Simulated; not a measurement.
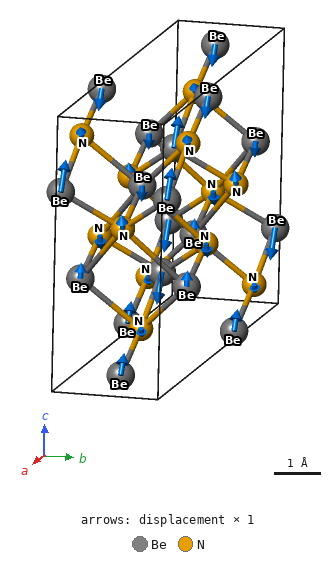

A relaxation of a crystal of Be3N2 (built on the Te3As2-12 type type). The starting structure is drawn; blue arrows show the displacements (the part carried along by the change of the cell is left out), at their true length.

The picture is a ball-and-stick view of the conventional cell (2 times the calculation's cell), seen slightly off an axis. Lengths and directions refer to the drawn axes.

All numbers below come from an electronic-structure code, DFT, PBEsol, plane waves, PAW. Set-up: plane-wave cutoff 420 eV; k-point mesh 8 × 8 × 4; occupations fermi dirac; smearing width 0.03 eV; no spin polarisation; cell and atoms relaxed; force threshold 0.01 eV/Å; at most 120 steps.

**Which element moves most?**

Beryllium: up to 0.75 Å, against 0.36 Å for nitrogen.

**Describe the change and its energy.**

The largest moves relative to the cell, 0.75 Å, are those of Be atoms. By element the largest moves are Be 0.75 Å, N 0.36 Å. Cell: a 9.090 → 9.690 Å (+6.6 %), b 2.445 → 2.771 Å (+13.3 %), c 6.152 → 6.717 Å (+9.2 %), β 94.3° → 130.8°. Volume +0.2 %. Near-neighbour distances that change, for instance: Be–N 3.342 → 1.761 Å, Be–N 3.268 → 1.736 Å, Be–N 1.785 → 2.097 Å, Be–N 2.043 → 1.851 Å. New near contacts form, among them: Be–N (3.27 → 1.74 Å), Be–N (3.34 → 1.76 Å). Bond angles that change, for instance: N–Be–N 85.3° → 112.7°, Be–N–Be 89.5° → 114.3°, N–Be–N 73.5° → 96.9°. The space group stays C2/m (No. 12). The energy falls by 995 meV per atom in 24 accepted moves (27 points after the start). Largest force component: 2.6 eV/Å at the start, 0.0015 eV/Å at the end. The pressure goes from 18.98 to 0.01 GPa. The SCF was repeated 3 times at an unchanged geometry on a basis and grid sized afresh for the cell, which shifted the energy by 59.0 meV per atom at most.

The PBEsol relaxation behind this (10 atoms in its input) took 54 s of wall time on 4 threads of Arm Neoverse V2, with a peak memory of 0.45 GiB. Command: `dft run input.yaml --threads 4 --pin off --max-ram 4608MiB --backend cpu --events-out ev --progress --plain --runs-dir out`. The host was shared with other jobs. The program was a development build.
